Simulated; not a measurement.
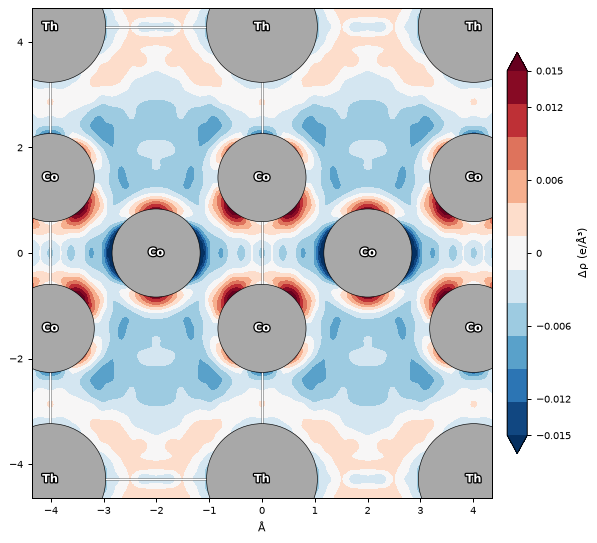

ThCo5. Difference of the valence pseudo-densities of two functionals at the same geometry, on the (110) plane of the calculation cell: PBE less r2SCAN.

Space group P6/mmm; started from the CaCu5 prototype; spin-polarised.

Both computed with an electronic-structure code (plane waves, PAW), on the same k-point mesh. Grey discs cover the atomic cores.

```
Th Co
1.0
     4.94640    0.00000    0.00000
    -2.47320    4.28371    0.00000
     0.00000    0.00000    4.01223
Th Co
1 5
Cartesian
  0.0000 0.0000 0.0000
  0.0000 2.8558 0.0000
  2.4732 1.4279 0.0000
  2.4732 0.0000 2.0061
  1.2366 2.1419 2.0061
  -1.2366 2.1419 2.0061
```

> What does the difference map show?

Against r2SCAN, PBE gives less density in the space between the atoms (−0.003 e/Å³ on average).

Timing: of two timed runs behind this (inputs of 6 atoms), the shorter needed 49 s of wall time and the longer 53 s, on 4 threads of Arm Neoverse V2. For example: r2SCAN single point, 49 s. The hosts were shared, so the times are rough. The program was a development build.
